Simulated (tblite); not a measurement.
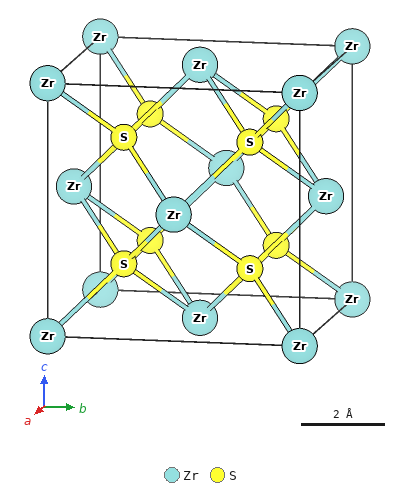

*The structure (ball-and-stick view of the cell 4 times as large as that of the calculation, set on its symmetry axes, seen slightly off an axis). An atom can appear more than once, as a periodic image.*

## ZrS₂: single-point calculation

- system: ZrS₂ (Fm-3m, 3 atoms in the cell)
- method: with the settings of its input (tblite 0.8.0)

The structure was built on a prototype by a generator. Some settings of this run were made unusual or wrong on purpose. The geometry comes from this level: r2SCAN.

### The input
```python
import json
from ase import Atoms
from ase.build import make_supercell
from ase.units import Bohr, GPa, Hartree
from tblite.interface import Calculator

atoms = Atoms(['Zr', 'S', 'S'],
              cell=[[0.0, 3.12836439, 3.12836439], [3.12836439, 0.0, 3.12836439], [3.12836439, 3.12836439, 0.0]],
              scaled_positions=[[0.0, 0.0, 0.0], [0.25, 0.25, 0.25], [0.75, 0.75, 0.75]],
              pbc=True)
cluster = make_supercell(atoms, [[-1, 1, 1], [1, -1, 1], [1, 1, -1]])
calc = Calculator('GFN1-xTB', cluster.numbers, cluster.positions / Bohr, lattice=cluster.cell[:] / Bohr, periodic=cluster.pbc)
calc.set('temperature', 0.02 / Hartree)
calc.set('max-iter', 150)
res = calc.singlepoint()
levels = res.get('orbital-energies') * Hartree
nv = round(res.get('orbital-occupations').sum() / 2)
cells = len(cluster) // len(atoms)
out = {'energy_per_cell': res.get('energy') * Hartree / cells, 'homo': levels[nv - 1], 'lumo': levels[nv],
       'stress': (-res.get('virial') * Hartree / cluster.get_volume() / GPa).tolist(), 'charges': res.get('charges')[:len(atoms)].tolist(), 'electrons': 2 * nv / cells}
json.dump(out, open('results.json', 'w'))
for key, value in out.items():
    print(key, value)
```

Machine: 1 thread of Intel Xeon (Granite Rapids), 160 GiB of memory available, shared host.

Command:
```bash
python run.py
```

### Log
```
------------------------------------------------------------
  cycle        total energy    energy error   density error
------------------------------------------------------------
      1     -31.05770343070  -3.1007451E+01   1.0965145E+00
      2      17.95490749919   4.9012611E+01   3.4563285E+00
      3     -33.60204792580  -5.1556955E+01   7.3738757E-01
      4     -35.09205716542  -1.4900092E+00   3.2613111E-01
      5     -35.44332455290  -3.5126739E-01   1.8354440E-01
      6     -33.56934794928   1.8739766E+00   6.6460301E-01
      7     -33.84417282480  -2.7482488E-01   6.1205924E-01
      8     -33.79911220326   4.5060622E-02   6.2215203E-01
      9     -33.41104735021   3.8806485E-01   6.7759919E-01
     10     -34.98566748651  -1.5746201E+00   3.6277232E-01
     11     -35.37448553971  -3.8881805E-01   2.0444865E-01
     12     -35.56309525594  -1.8860972E-01   7.4692663E-02
     13     -35.54593742435   1.7157832E-02   9.3263049E-02
     14     -35.28116279519   2.6477463E-01   2.4658197E-01
     15     -35.35588640825  -7.4723613E-02   2.1640132E-01
     16     -35.56061453655  -2.0472813E-01   7.5421945E-02
     17     -35.49646960146   6.4144935E-02   1.3458068E-01
     18     -35.17267216523   3.2379744E-01   2.8663655E-01
     19     -35.37879176439  -2.0611960E-01   2.0501499E-01
     20     -35.58207005692  -2.0327829E-01   3.8646632E-02
     21     -35.58024252668   1.8275302E-03   4.3230555E-02
     22     -35.57428779943   5.9547273E-03   5.4874645E-02
     23     -35.58602557949  -1.1737780E-02   2.7339295E-02
     24     -35.55754803510   2.8477544E-02   7.9240572E-02
     25     -35.55426115017   3.2868849E-03   8.2954656E-02
     26     -35.54567895056   8.5821996E-03   9.2674078E-02
     27     -35.58108445518  -3.5405505E-02   4.1738369E-02
     28     -35.54823536924   3.2849086E-02   8.9706704E-02
     29     -35.54827677454  -4.1405296E-05   8.9868044E-02
     30     -35.54998849041  -1.7117159E-03   8.7789955E-02
     31     -35.55940734346  -9.4188530E-03   7.6867744E-02
     32     -35.56231934794  -2.9120045E-03   7.2932691E-02
     33     -35.57028764300  -7.9682951E-03   6.1584541E-02
     34     -35.57338338599  -3.0957430E-03   5.6389930E-02
     35     -35.57893159083  -5.5482048E-03   4.5976999E-02
     36     -35.58147943081  -2.5478400E-03   4.0189305E-02
     37     -35.58471623081  -3.2368000E-03   3.1491579E-02
     38     -35.58634427219  -1.6280414E-03   2.5979576E-02
     39     -35.58787809335  -1.5338212E-03   1.9465662E-02
     40     -35.58866874248  -7.9064913E-04   1.5017672E-02
     41     -35.58924187568  -5.7313320E-04   1.0713004E-02
     42     -35.58953020421  -2.8832853E-04   7.6755946E-03
     43     -35.58970044873  -1.7024452E-04   5.0977663E-03
     44     -35.58978800137  -8.7552641E-05   3.0065142E-03
     45     -35.58983278038  -4.4779008E-05   6.1155545E-04
     46     -35.58983009254   2.6878389E-06   9.4558822E-04
     47     -35.58983356859  -3.4760464E-06   4.7061281E-04
     48     -35.58983452359  -9.5500019E-07   1.9141713E-04
     49     -35.58983470845  -1.8486718E-07   2.9487784E-05
     50     -35.58983471291  -4.4555648E-09   2.5876115E-06
------------------------------------------------------------

 total:                                   0.476 sec
energy_per_cell -242.11218272909724
homo -7.656867014275559
lumo -7.605198777037989
stress [[4.285784442985761, 1.9679396888454348e-05, 1.967939486624787e-05], [1.9679396888425803e-05, 4.285784443002457, 1.9679395914387486e-05], [1.9679394866318695e-05, 1.967939591435709e-05, 4.285784442967995]]
charges [0.7130007219134463, -0.3565101717529965, -0.35654016338821365]
electrons 16.0
```

### Outcome

```json
{"quantity": "outcome", "value": "converged"}
{"quantity": "space group (tolerance 0.01 Å)", "value": "Fm-3m (225)"}
{"quantity": "electrons treated", "value": "16"}
{"quantity": "total energy", "value": "−242.1122 eV"}
{"quantity": "band gap", "value": "0.05 eV"}
{"quantity": "pressure", "value": "4.29 GPa"}
{"quantity": "wall time", "value": "0.96 s"}
{"quantity": "peak memory", "value": "0.093 GiB"}
```

Some settings of this run were drawn to be unusual or wrong. It converged; results that depend on the unusual settings are not reference values.
